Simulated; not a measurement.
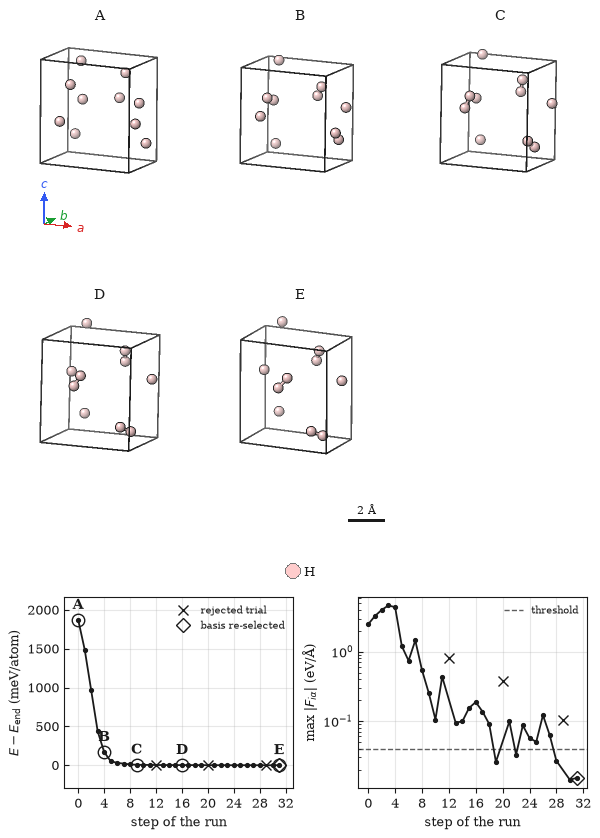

Frames of a relaxation of an amorphous cell of composition H (coarse preliminary run), marked on the history of the run. The picture is a ball-and-stick view of the cell of the calculation, seen slightly off an axis.

Case: atoms packed at random at 1.16 times the crystal's volume.

Theory: DFT PBE, scalar-relativistic, plane waves, PAW. Set-up: plane-wave cutoff 420 eV; k-point mesh 2 × 2 × 2; occupations gaussian; smearing width 0.1 eV; mesh shifted by (0.5, 0.5, 0.5); no spin polarisation; cell and atoms relaxed; force threshold 0.04 eV/Å; at most 70 steps.

Describe the path.

An H atom moves most relative to the cell: 1.95 Å roughly along [−3 −1 −3]. Cell: a 5.620 → 5.575 Å (−0.8 %), b 5.738 → 5.769 Å (+0.5 %), c 5.808 → 5.715 Å (−1.6 %), α 88.2° → 85.3°, β 92.7° → 94.5°, γ 102.7° → 106.3°. Volume −3.8 %. Among the contacts that change: H–H 2.160 → 0.751 Å, H–H 1.878 → 0.751 Å, H–H 1.806 → 0.751 Å, H–H 1.665 → 0.751 Å. New near contacts form: H–H (1.67 → 0.75 Å), H–H (1.80 → 0.75 Å), H–H (1.81 → 0.75 Å), H–H (1.88 → 0.75 Å). The energy falls by 1870 meV per atom in 27 accepted moves (31 points after the start). Largest force component: 2.5 eV/Å at the start, 0.015 eV/Å at the end. Pressure: −8.31 GPa at the start and 0.02 GPa at the end. The line search rejected the trial steps at points 12, 20, 29 of the run, counted from 0. At 1 point the geometry stayed and the basis and grid were re-selected for the new cell (energy shift of 0.3 meV per atom at most each time). Cost: 12 s on 2 threads of AMD EPYC 9R45 96-Core Processor (Zen 5), with other jobs on the host, peak memory 0.38 GiB. Energy changes below include the shifts from bases selected anew. From step 0 to 4: an H atom moves most (0.59 Å), volume −15.3 %, energy −1701 meV per atom. From step 4 to 9: an H atom moves most (0.77 Å), volume +8.4 %, energy −163 meV per atom. From step 9 to 16: an H atom moves most (0.72 Å), volume +12.0 %, energy −4.7 meV per atom. From step 16 to 31: an H atom moves most (0.57 Å), volume −6.4 %, energy −1.3 meV per atom.

| step | E − E(0), meV/atom | largest force component, eV/Å | pressure, GPa | volume, Å³/atom | note |
| --- | --- | --- | --- | --- | --- |
| 0 | 0.00 | 2.4864 | -8.31 | 18.245 |  |
| 1 | -382.76 | 3.2640 | -8.81 | 17.054 |  |
| 2 | -906.71 | 3.9950 | -7.85 | 16.200 |  |
| 3 | -1433.61 | 4.6282 | -2.26 | 15.611 |  |
| 4 | -1700.99 | 4.3755 | 0.83 | 15.460 |  |
| 5 | -1817.57 | 1.1963 | 0.92 | 15.479 |  |
| 6 | -1839.65 | 0.7410 | 0.71 | 15.747 |  |
| 7 | -1849.38 | 1.4528 | 0.65 | 16.220 |  |
| 8 | -1859.71 | 0.5409 | 0.24 | 16.446 |  |
| 9 | -1863.76 | 0.2554 | 0.19 | 16.752 |  |
| 10 | -1865.98 | 0.1052 | 0.16 | 17.120 |  |
| 11 | -1866.22 | 0.4349 | -0.25 | 17.523 |  |
| 12 | -1864.97 | 0.8046 | -0.01 | 17.901 | rejected |
| 13 | -1867.67 | 0.0952 | -0.01 | 17.797 |  |
| 14 | -1868.10 | 0.0987 | 0.00 | 18.108 |  |
| 16 | -1868.42 | 0.1880 | -0.05 | 18.764 |  |
| 17 | -1868.52 | 0.1371 | -0.08 | 18.766 |  |
| 18 | -1868.67 | 0.0907 | -0.04 | 18.670 |  |
| 19 | -1869.08 | 0.0258 | -0.01 | 18.263 |  |
| 20 | -1869.19 | 0.3753 | -0.20 | 17.578 | rejected |
| 21 | -1869.42 | 0.0986 | 0.02 | 17.900 |  |
| 22 | -1869.65 | 0.0328 | 0.00 | 17.700 |  |
| 23 | -1869.86 | 0.0865 | -0.04 | 17.431 |  |
| 24 | -1869.95 | 0.0571 | 0.04 | 17.381 |  |
| 25 | -1870.02 | 0.0501 | 0.00 | 17.354 |  |
| 27 | -1869.99 | 0.0629 | 0.01 | 17.525 |  |
| 28 | -1870.04 | 0.0267 | -0.01 | 17.502 |  |
| 29 | -1869.99 | 0.1038 | -0.09 | 17.608 | rejected |
| 30 | -1870.04 | 0.0143 | -0.01 | 17.555 |  |
| 31 | -1869.71 | 0.0152 | 0.02 | 17.555 | same geometry, new basis |

Limits of the set-up: the periodic images lie only 5.6 Å apart, so the values are limited by the cell's size.
